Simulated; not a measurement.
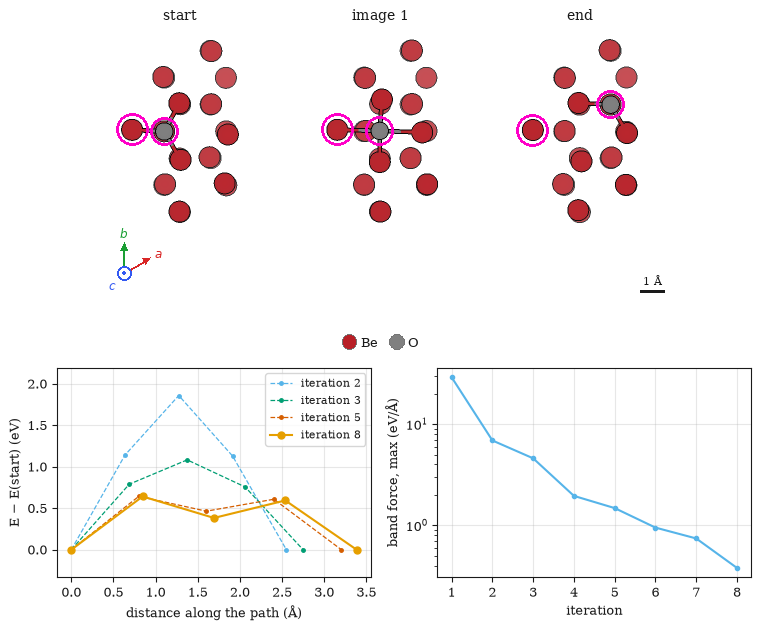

NEB run on O on Be(0001) (25 atoms in the cell). Images are numbered from 0 (start) to 4 (end). The plot follows the band through its iterations. Style: ball-and-stick. Shown: the simulation cell, with the vacuum cut short (origin moved), along the c axis. The atoms that move most are ringed. Bonds to atoms that aren't drawn are left out.

Theory: DFT PBE-D3(BJ), scalar-relativistic, plane waves, PAW. Set-up: plane-wave cutoff 420 eV; k-point mesh 4 × 3 × 1; Gaussian smearing 0.1 eV; 6 atoms held fixed; 3 movable images; climbing image; force threshold 0.05 eV/Å; iteration limit 8.

> How did the profile develop, and is the result final?

The result isn't final. The band hadn't converged when the run stopped after 8 iterations. The largest component of the band force went from 29 to 0.38 eV/Å. The barrier read from it is provisional, though the highest image hardly moved in the last two iterations. The iteration limit was low. The first iteration put the highest image at 7.39 eV. The two ends have the same energy, and the highest point, image 1, lies 0.64 eV above the start. The profile has 2 maxima (images 1, 3) with a dip at image 2 (+0.38 eV), which on an unconverged band is provisional.

Limits of the set-up: the periodic images lie only 4.6 Å apart, so the values are limited by the cell's size.

Cost: 6.4 min on 1 thread of Arm Neoverse V1 (shared host), peak memory 0.79 GiB.
